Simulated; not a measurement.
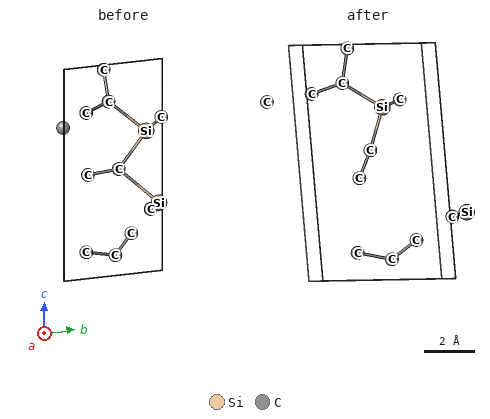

The structure of a crystal of SiC$_{5}$ (a generated structure, set up in P1) (coarse preliminary run) before (left) and after (right) a relaxation, at one scale.

A ball-and-stick model of the cell of the calculation, seen along the a axis.

All numbers below come from DFT PBE, scalar-relativistic, plane waves, PAW. Settings: plane-wave cutoff 420 eV; k-point mesh 4 × 4 × 2; occupations gaussian; smearing width 0.1 eV; no spin polarisation; cell and atoms relaxed; force threshold 0.04 eV/Å; at most 70 steps.

Describe what moved and what it gained.

Answer. Over 25 accepted moves (32 points after the start) the energy falls by 2.932 eV per cell of the calculation. Largest force component: 2.1 eV/Å at the start, 0.03 eV/Å at the end. Pressure: −0.55 GPa at the start and 0.04 GPa at the end. The line search rejected the trial steps at points 3, 10, 13, 28 of the run, counted from 0. The SCF was repeated 3 times at an unchanged geometry on a basis and grid sized afresh for the cell, which shifted the energy by 0.424 eV per cell of the calculation at most. A Si atom moves most relative to the cell: 1.53 Å along [−2 −3 1]. By element the largest moves are Si 1.53 Å, C 1.44 Å. The volume changes by +25.4 %, with a 3.791 → 3.266 Å (−13.8 %), b 4.033 → 5.454 Å (+35.2 %), c 8.642 → 9.658 Å (+11.7 %), α 83.6° → 93.7°, β 88.9° → 89.6°, γ 89.9° → 73.6°. Near-neighbour distances that change, for instance: C–Si 2.119 → 5.332 Å, C–Si 2.141 → 4.753 Å, Si–Si 2.979 → 5.570 Å, C–Si 2.360 → 2.867 Å. Among the angles between lasting bonds that change: Si–C–C 84.2° → 122.0°, Si–C–C 136.4° → 174.2°, C–Si–C 154.6° → 122.0°. The space group stays P1 (No. 1).

Limits of the set-up: the k-point mesh may be coarse for a cell with partly filled bands.

Time and hardware: the PBE cell relaxation behind this (12 atoms in its input) took 6.5 min of wall time on one thread of Intel Xeon at 2.7 GHz, with a peak memory of 0.43 GiB. Launch command: `dft run input.yaml --threads 1 --pin off --max-ram 2560MiB --backend cpu --events-out ev --progress --plain --runs-dir out`. The host was shared, so the time is rough. The program was a development build.
